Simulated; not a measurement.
Ba₁₆H: several calculations on one system

**1. Relaxation**

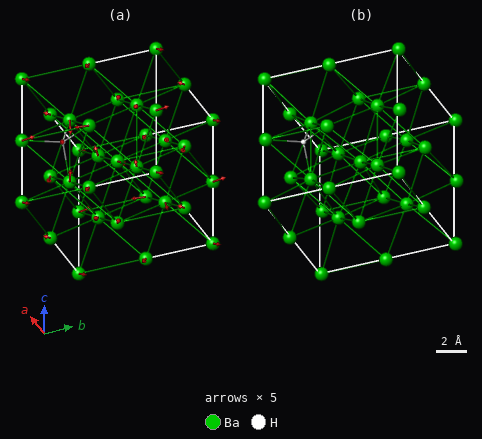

The structure of a defect cell of composition Ba16H before (left) and after (right) a relaxation, at one scale. The red arrows give the displacements, magnified 5 times.

A ball-and-stick model of the cell of the calculation, seen from a free direction.

It is an interstitial H in bcc Ba. The run prepares the start of a later molecular dynamics calculation, from a guessed geometry.

Computed with DFT PBE-D3(BJ), scalar-relativistic, plane waves, PAW.

Input
```yaml
accuracy: low
crystal:
  lattice:
    - [10.04, 0.0, 0.0]
    - [0.0, 10.04, 0.0]
    - [0.0, 0.0, 10.04]
  atoms:
    - { symbol: Ba, position: [0.0, 0.0, 0.0] }
    - { symbol: Ba, position: [0.5, 0.0, 0.0] }
    - { symbol: Ba, position: [0.0, 0.5, 0.0] }
    - { symbol: Ba, position: [0.0, 0.0, 0.5] }
    - { symbol: Ba, position: [0.25, 0.25, 0.25] }
    - { symbol: Ba, position: [0.5, 0.5, 0.0] }
    - { symbol: Ba, position: [0.5, 0.0, 0.5] }
    - { symbol: Ba, position: [0.75, 0.25, 0.25] }
    - { symbol: Ba, position: [0.0, 0.5, 0.5] }
    - { symbol: Ba, position: [0.25, 0.75, 0.25] }
    - { symbol: Ba, position: [0.25, 0.25, 0.75] }
    - { symbol: Ba, position: [0.5, 0.5, 0.5] }
    - { symbol: Ba, position: [0.75, 0.75, 0.25] }
    - { symbol: Ba, position: [0.75, 0.25, 0.75] }
    - { symbol: Ba, position: [0.25, 0.75, 0.75] }
    - { symbol: Ba, position: [0.75, 0.75, 0.75] }
    - { symbol: H, position: [0.8827652, 0.2551214, 0.494306] }
basis:
  ecutwfc: 420.0
kpoints:
  mp_grid: { grid: [2, 2, 2] }
hamiltonian:
  xc: pbe
  dispersion: d3bj
scf:
  occupations: { method: fermi_dirac, width: 0.15 }
  lower_state_search: "off"
relax:
  f_tol: 0.08
  max_steps: 25
  adjacent_minimum: "off"
```

Launched with:
```bash
dft run input.yaml --threads 4 --pin off --max-ram 10240MiB --backend cpu --events-out ev --progress --plain --runs-dir out
```

Question: What changed between the two?

Answer: The atom that moves furthest is Ba14 (0.23 Å roughly along −c). By element the largest moves are Ba 0.23 Å, H 0.09 Å. The lattice vectors keep their values. Among the contacts that change: Ba8–Ba14 5.020 → 4.569 Å, Ba4–Ba9 5.020 → 4.592 Å, Ba14–H17 2.893 → 2.634 Å, Ba4–Ba14 4.347 → 4.139 Å. Bond angles that change, for instance: Ba4–H17–Ba9 129.7° → 122.1°, Ba4–H17–Ba14 99.1° → 103.8°, Ba8–H17–Ba14 124.0° → 120.6°. The energy falls by 0.166 eV per cell of the calculation in 4 geometry steps. The largest force component goes from 0.35 to 0.012 eV/Å.

Limits of the set-up: the program's low-accuracy preset was used.

**2. Dynamics**

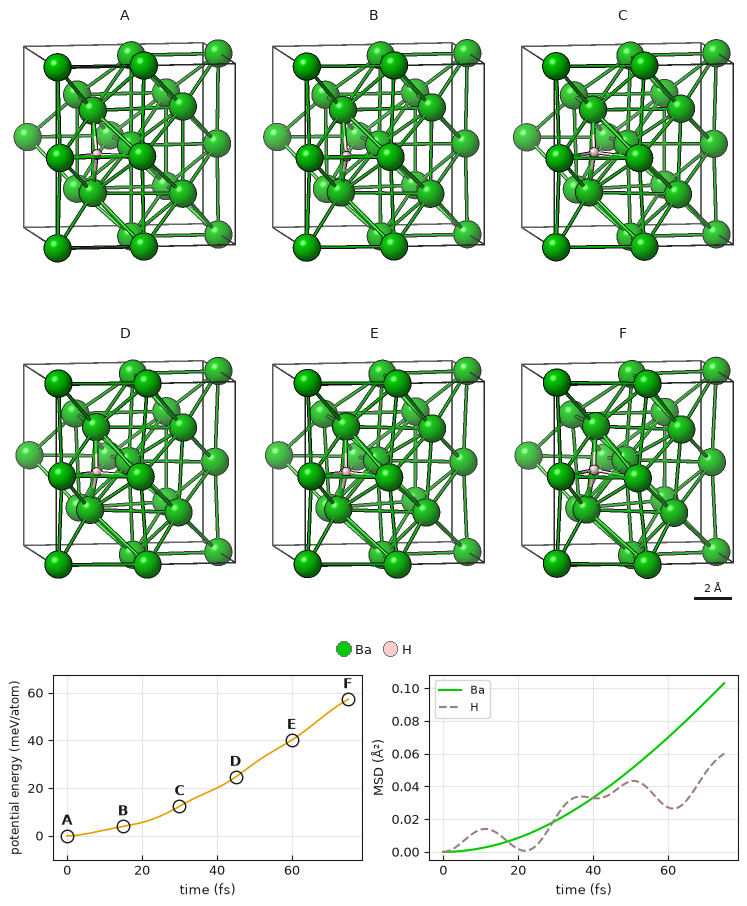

First-principles dynamics of Ba with an interstitial H (17 atoms in the cell), 75 fs long. Frames (A at 0 fs, B at 15 fs, C at 30 fs, D at 45 fs, E at 60 fs, F at 75 fs) and the history of the run. The picture is a ball-and-stick view of the simulation cell, seen slightly off an axis. Bonds to atoms that aren't drawn are left out.

Computed with DFT PBE-D3(BJ), scalar-relativistic, plane waves, PAW. Settings: plane-wave cutoff 420 eV; k-point mesh 2 × 2 × 2; Fermi-Dirac smearing 0.15 eV; low-accuracy preset; constant energy (NVE); velocities drawn for 1200 K; time step 0.5 fs.

Input file:
```yaml
accuracy: low
crystal:
  lattice:
    - [10.04, 0.0, 0.0]
    - [0.0, 10.04, 0.0]
    - [0.0, 0.0, 10.04]
  atoms:
    - { symbol: Ba, position: [-0.00711414, 0.00960667, -0.00039181] }
    - { symbol: Ba, position: [0.51037776, -0.00701631, -0.00024472] }
    - { symbol: Ba, position: [-0.00717958, 0.49100687, -0.00039592] }
    - { symbol: Ba, position: [0.00394736, 0.02152432, 0.4997366] }
    - { symbol: Ba, position: [0.26339292, 0.25031669, 0.23971092] }
    - { symbol: Ba, position: [0.5104585, 0.50762684, -0.00024614] }
    - { symbol: Ba, position: [0.48660329, -0.009571, 0.49962811] }
    - { symbol: Ba, position: [0.74761477, 0.25032762, 0.27215012] }
    - { symbol: Ba, position: [0.00374489, 0.47893562, 0.49973168] }
    - { symbol: Ba, position: [0.24065815, 0.75024709, 0.2413887] }
    - { symbol: Ba, position: [0.26351811, 0.25031559, 0.75961913] }
    - { symbol: Ba, position: [0.48658549, 0.51025284, 0.49963152] }
    - { symbol: Ba, position: [0.75732171, 0.75035498, 0.25900116] }
    - { symbol: Ba, position: [0.7474207, 0.2503202, 0.72725689] }
    - { symbol: Ba, position: [0.24080409, 0.75024966, 0.75797691] }
    - { symbol: Ba, position: [0.75719259, 0.75035556, 0.74036031] }
    - { symbol: H, position: [0.87741857, 0.25026817, 0.49939255] }
basis:
  ecutwfc: 420.0
kpoints:
  mp_grid: { grid: [2, 2, 2] }
hamiltonian:
  xc: pbe
  dispersion: d3bj
scf:
  occupations: { method: fermi_dirac, width: 0.15 }
  lower_state_search: "off"
md:
  timestep: 0.5
  n_steps: 150
  ensemble: nve
  temperature: 1200.0
  initial_velocities: maxwell_boltzmann
  seed: 247319
```

Launched with:
```bash
dft run input.yaml --threads 4 --pin off --max-ram 10240MiB --backend cpu --events-out ev --progress --plain --runs-dir out
```

> Describe the run.

Root-mean-square distances from the starting positions over the second half, with the common drift of all atoms taken out: Ba 0.25 Å, H 0.20 Å. The run lasts only 75 fs, too short to tell vibration from diffusion. Over the second half the temperature averages 896 K (spread ±96 K). The potential energy still changes at the end, so equilibrium isn't shown. The potential energy in the second half lies on average 36.9 meV per atom above the first frame.

Limits of the set-up: the program's low-accuracy preset was used.

Cost: 18 min on 4 threads of Intel(R) Xeon(R) Platinum 8488C (Sapphire Rapids) (shared host), peak memory 3.6 GiB.

**3. Energy conservation**

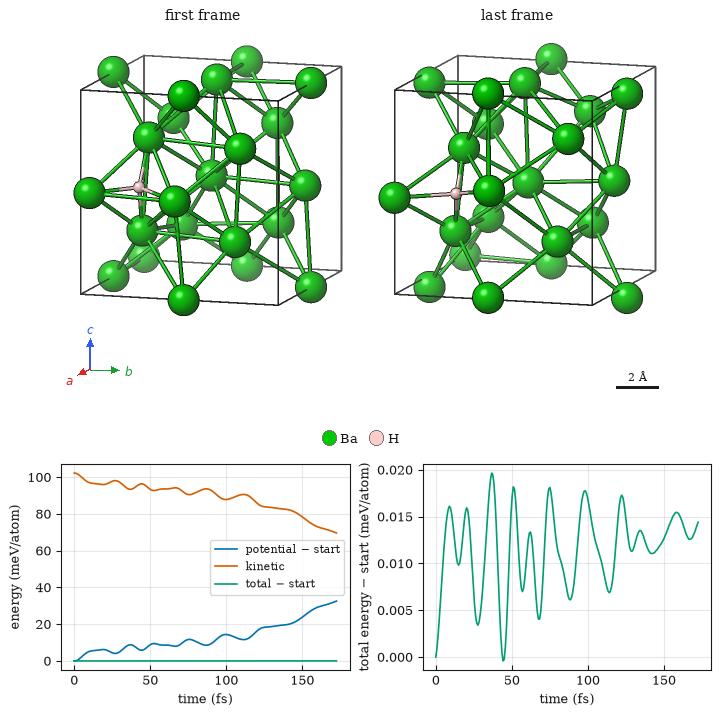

Molecular dynamics of Ba with an interstitial H (17 atoms in the cell), 172 fs long. It starts from the last geometry of an earlier run, with fresh velocities. Style: ball-and-stick. Shown: the simulation cell, slightly off an axis. Bonds to atoms that aren't drawn are left out.

All numbers below come from DFT PBE-D3(BJ), scalar-relativistic, plane waves, PAW. Settings: plane-wave cutoff 420 eV; k-point mesh 2 × 2 × 2; Fermi-Dirac smearing 0.15 eV; low-accuracy preset; constant energy (NVE); velocities drawn for 840 K; time step 0.75 fs.

Q: Check the integration.

A: The total energy stays between −0.00041 and 0.02 meV per atom of its start. A straight-line fit has a slope that amounts to +0.0038 meV per atom over 172 fs (under 0.1 % of the mean kinetic energy), its mean offset in the second half is under 0.1 %, and the ripple about the line is under 0.1 % of the kinetic energy's fluctuation. With a drift under 2 % and a ripple under 7 %, the integration is accurate. The mean temperature in the second half is 682 K (standard deviation 57 K). The potential energy still changes at the end, so equilibrium isn't shown. The potential energy in the second half lies on average 19.2 meV per atom above the first frame.

Limits of the set-up: the program's low-accuracy preset was used.

The run took 32 min on 4 threads of Intel(R) Xeon(R) Platinum 8488C (Sapphire Rapids), on a shared host, peak memory 3.7 GiB.
